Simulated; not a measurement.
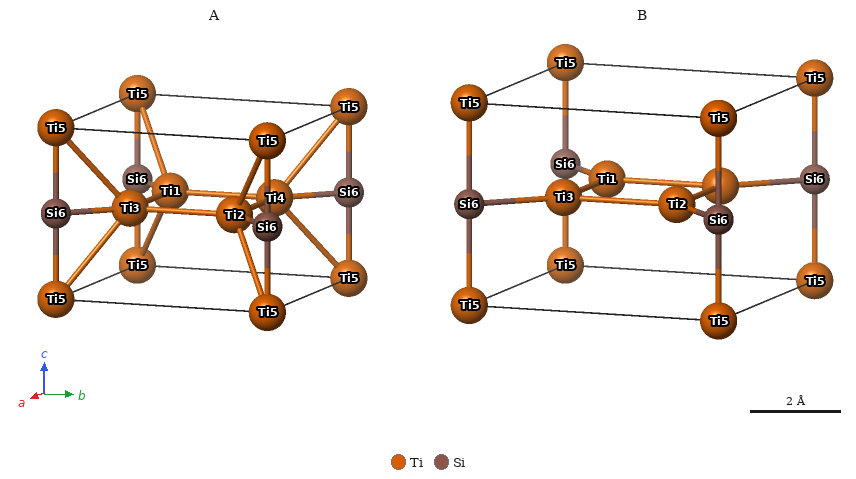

Two geometries of a crystal of Ti₅Si (a generated structure, set up in P4/mmm) (coarse preliminary run), drawn at one scale. One is the start of a relaxation, the other its converged end. A ball-and-stick model of the cell of the calculation, seen slightly off an axis.

Computed with an electronic-structure code, DFT PBE, scalar-relativistic, plane waves, PAW. Set-up: plane-wave cutoff 420 eV; k-point mesh 4 × 4 × 4; occupations gaussian; smearing width 0.1 eV; no spin polarisation; cell and atoms relaxed; force threshold 0.04 eV/Å; at most 70 steps.

**Which of the two is the end point?**

Structure B is the relaxed one. After 6 accepted moves (8 points after the start) the energy has fallen by 2243 meV per atom. Largest force component: 9.4 eV/Å at the start, 0.036 eV/Å at the end. Pressure: 81.23 GPa at the start and −0.18 GPa at the end. At 2 points the geometry stayed and the basis and grid were re-selected for the new cell (energy shift of 49.5 meV per atom at most each time). The largest moves relative to the cell, 0.16 Å, are those of Ti1, Ti2, Ti3 and Ti4. Ti1 goes along [1 1 0]. Si stays in place. Cell: a = b 5.065 → 5.972 Å (+17.9 %), c 3.886 → 4.587 Å (+18.0 %). Volume +64.1 %. Among the contacts that change: Ti1–Ti3 2.568 → 3.261 Å, Ti1–Ti5 2.659 → 3.252 Å, Ti1–Si6 1.816 → 2.306 Å, Ti5–Si6 1.943 → 2.293 Å. The space group stays P4/mmm (No. 123).

Limits of the set-up: the k-point mesh may be coarse for a cell with partly filled bands.

Cost: the PBE cell relaxation behind this (6 atoms in its input) took 21 s of wall time on one thread of AMD EPYC 9R45 (Zen 5), with a peak memory of 0.51 GiB. Command: `dft run input.yaml --threads 1 --pin off --max-ram 2560MiB --backend cpu --events-out ev --progress --plain --runs-dir out`. The host was shared with other jobs. The program was a development build.
